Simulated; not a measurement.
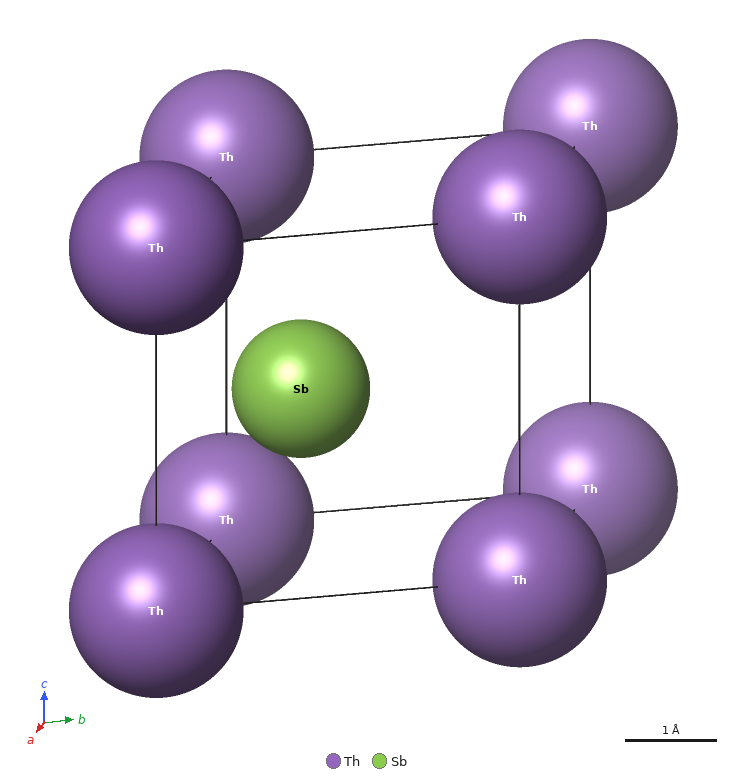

Drawn in the spheres-only manner and seen slightly off an axis. The edges of the simulation cell are marked.

```yaml
crystal:
  lattice:
    - [4.27177, 0.00000, 0.00000]
    - [-2.13588, 3.69946, 0.00000]
    - [0.00000, 0.00000, 4.14116]
  atoms:
    - { symbol: Th, position: [0.00000, 0.00000, 0.00000] }
    - { symbol: Sb, position: [0.66667, 0.33333, 0.50000] }
```

Computational set-up: unnamed code, DFT r2SCAN, scalar-relativistic, plane waves, PAW, a cutoff energy of 500 eV, k-grid 10×10×8, Gaussian smearing of 0.05 eV, no spin polarisation.

What net charge does each kind of atom have (Bader)?

Answer. Th +1.50 e; Sb -1.50 e.

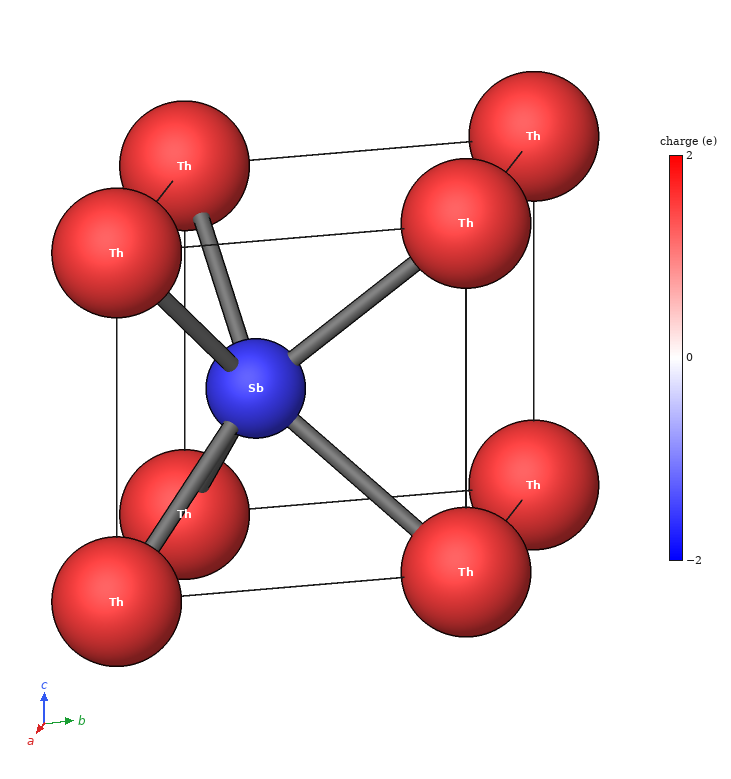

The atoms coloured by those charges.

The model was built from a structure type filled with these elements by a generator (whether the compound takes this form wasn't checked). Earlier steps of the study may have refined or changed the cell and positions. It went into a calculation with the program.

Run time: a run of the r2SCAN single point behind this (2 atoms in its input) took 43 s of wall time on 2 threads of Arm Neoverse V2, with a peak memory of 0.6 GiB. The host was shared with other jobs. The program was a development build.
